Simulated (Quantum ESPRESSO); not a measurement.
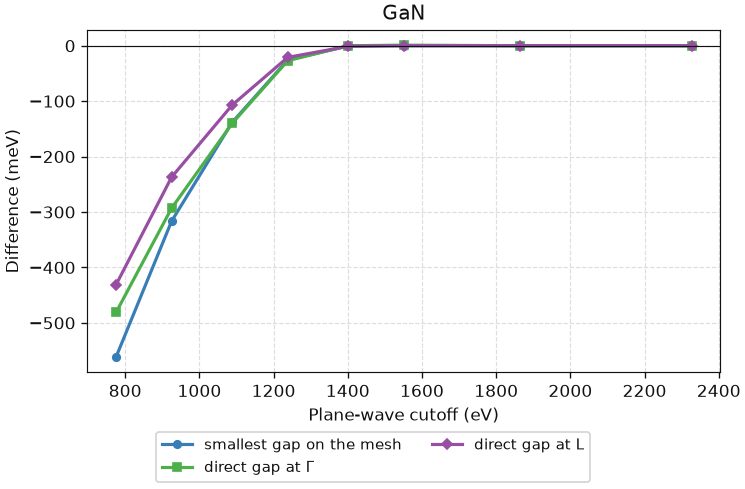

Gaps of GaN, space group P6/mmm (No. 191), 2 atoms in the cell (a = 5.230 Å, c = 3.390 Å (hexagonal axes)) as the plane-wave cutoff is raised, all else fixed. The plot shows differences from the last run. Method: PBE, PseudoDojo 0.4 SR PBE stringent, no spin polarisation, no spin-orbit coupling, 6×6×8 k mesh, Fermi-Dirac smearing of 0.1 eV (Quantum ESPRESSO 7.5).

### Which plane-wave cutoff is enough for 10 meV?

The smallest gap on the mesh starts −561 meV from the last run and stays within 10 meV of it from 1401 eV on. The direct gap at Γ starts −481 meV from the last run and stays within 10 meV of it from 1401 eV on. The direct gap at L starts −431 meV from the last run and stays within 10 meV of it from 1401 eV on.

| plane-wave cutoff | smallest gap on the mesh (eV) | direct gap at Γ (eV) | direct gap at L (eV) |
| --- | --- | --- | --- |
| 775.5 eV | 0.619 | 2.384 | 2.829 |
| 925.2 eV | 0.864 | 2.572 | 3.023 |
| 1088 eV | 1.042 | 2.725 | 3.153 |
| 1238 eV | 1.155 | 2.838 | 3.239 |
| 1401 eV | 1.180 | 2.865 | 3.259 |
| 1551 eV | 1.180 | 2.866 | 3.260 |
| 1864 eV | 1.180 | 2.865 | 3.260 |
| 2327 eV | 1.180 | 2.865 | 3.260 |

LDA, GGA and most meta-GGA functionals understate gaps. The usual form of GaN is wurtzite.

Time and hardware: 8 timed runs behind this (PBE single point; inputs of 2 atoms) took 29 s to 3.6 min of wall time each (median 60 s), on one thread of Arm Neoverse V2. Launch command: `OMP_NUM_THREADS=1 pw.x -in pw.in > pw.out`. The hosts were shared with other jobs.
